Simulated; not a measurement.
Geometry optimisation.

Program: an electronic-structure code.

```
crystal:
  lattice:
    - [2.8150416393, 0.0, 0.0]
    - [-1.4075208196, 2.4378975723, 0.0]
    - [0.0, 0.0, 4.5979013441]
  atoms:
    - { symbol: W, position: [0.3333333333, 0.6666666667, 0.75] }
    - { symbol: W, position: [0.6666666667, 0.3333333333, 0.25] }
basis:
  ecutwfc: 420
  ecutrho_ratio: 4
kpoints:
  mp_grid: { grid: [8, 8, 4] }
hamiltonian:
  xc: pbe
scf:
  occupations: { method: gaussian, width: 0.05 }
output:
  forces: true
  stress: true
  eigenvalues: true
relax:
  f_tol: 0.03
  max_steps: 60
  cell: { stress_tol: 0.6 }
```

Q: How does the optimisation go?

A: The optimisation met its thresholds at geometry 6, counting the start as the first. The energy fell by about 90 meV/atom from the first step to the last. Step 4 went uphill and was rejected by the line search. All forces vanish by symmetry, so only the cell moves. The volume grows from 15.8 to 16.5 Å³ per atom (+4 %), overshooting to 17.1 at step 2.

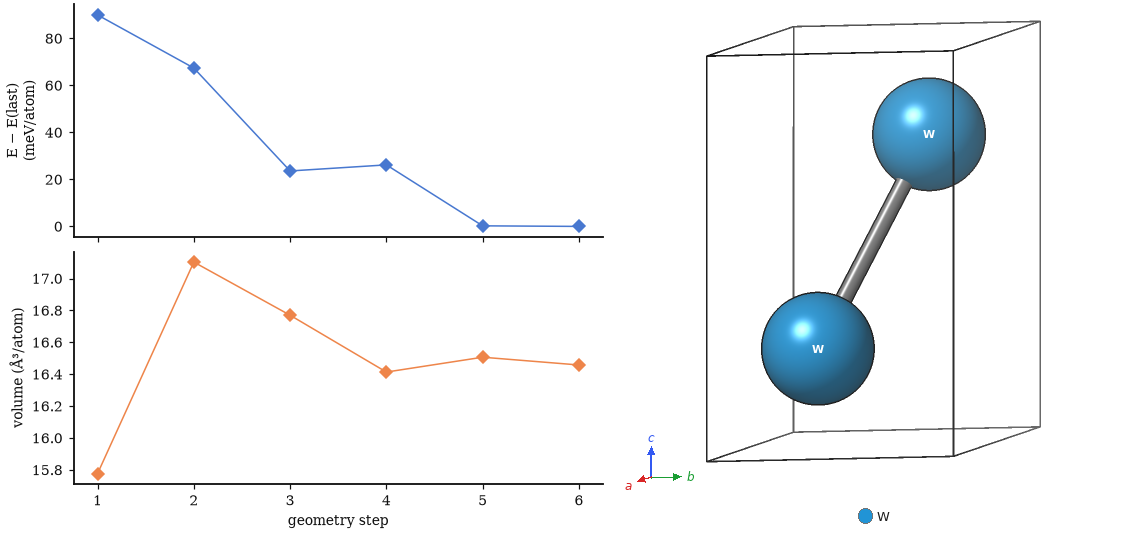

Beside the plot: the structure at the start.

History of the run, step by step. Atoms and cell relax. A closing SCF on a freshly chosen basis isn't drawn.

Run time: the PBE cell relaxation behind this (2 atoms in its input) took 7.1 min on 4 threads (processor not recorded). The program was a development build.
